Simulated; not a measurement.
Te₂Pd

Input

```
crystal:
  lattice:
    - [4.1028154265, 0.0, 0.0]
    - [-2.0514077133, 3.5531423864, 0.0]
    - [0.0, 0.0, 5.204463927]
  atoms:
    - { symbol: Te, position: [0.6666666667, 0.3333333333, 0.2627608575] }
    - { symbol: Te, position: [0.3333333333, 0.6666666667, 0.7372391425] }
    - { symbol: Pd, position: [0.0, 0.0, 0.0] }
basis:
  ecutwfc: 420
kpoints:
  mp_grid: { grid: [12, 12, 8] }
  band_path:
    path:
      - [[0.0, 0.0, 0.0], [0.5, 0.0, 0.0], [0.33333333, 0.33333333, 0.0], [0.0, 0.0, 0.0], [0.0, 0.0, 0.5], [0.5, 0.0, 0.5], [0.33333333, 0.33333333, 0.5], [0.0, 0.0, 0.5]]
      - [[0.5, 0.0, 0.5], [0.5, 0.0, 0.0]]
      - [[0.33333333, 0.33333333, 0.5], [0.33333333, 0.33333333, 0.0]]
    npoints: 14
hamiltonian:
  xc: pbesol
scf:
  occupations: { method: gaussian, width: 0.1 }
  n_extra_bands: 7
output:
  forces: true
  stress: true
  eigenvalues: true
  populations: true
  dos: { projected: true, de: 0.02, nscf_kmesh: { grid: [15, 15, 10] } }
  bader: true
  write_density: true
  write_potential: true
  elf: true
  volumetric_format: npy
```

Launched as:

```sh
dft run input.yaml --threads 1 --pin off --max-ram 2560MiB --backend cpu --events-out ev --progress --plain --runs-dir out
```

Below, planes, directions and counts refer to the conventional cell (a = 4.10 Å, b = 4.10 Å, c = 5.20 Å, α = 90.00°, β = 90.00°, γ = 120.00°).

Space group P-3m1; a structure from a database of computed crystals, not necessarily the ambient phase; a generated structure, not necessarily the stable one; computed pressure about −4 GPa in this cell.

These are results of DFT PBEsol, scalar-relativistic, plane waves, PAW, not measurements.

> What can the converged valence pseudo-density and electron localisation function tell about the bonding?

Te–Pd (2.74 Å): ρ is about 0.4 e/Å³ halfway; the ELF is about 0.45 at the midpoint.
Bader's partition of the density gives Te +0.12 and Pd −0.23 e.

> Does the calculation make it a metal, or give it a gap?

It has no gap at the Fermi level in this calculation; for some compounds with open d or f shells that is a failure of the functional, or of the magnetic order tried, and not a property.

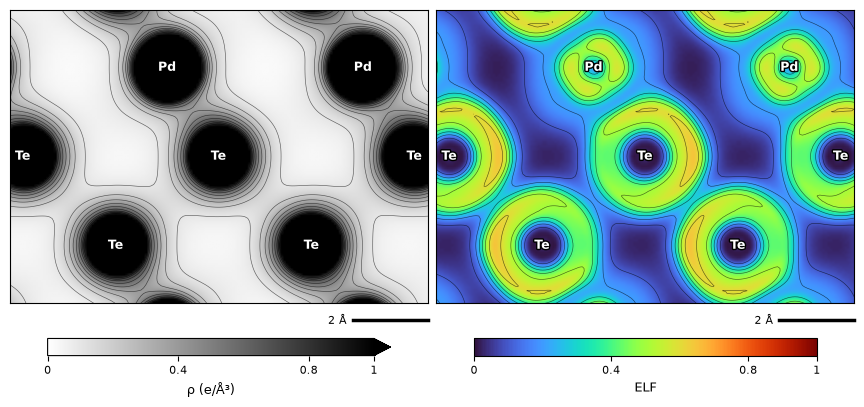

Computed valence pseudo-density and electron localisation function on the (110) plane of the conventional cell, in this order. 

In a PAW calculation such maps are meaningful between the atoms, not at the nuclei.

Run time: the PBEsol single point behind this (3 atoms in its input) took 64 s (wall time) on one thread of Arm Neoverse V1, with a peak memory of 0.6 GiB. The host was shared with other jobs. The program was a development build.
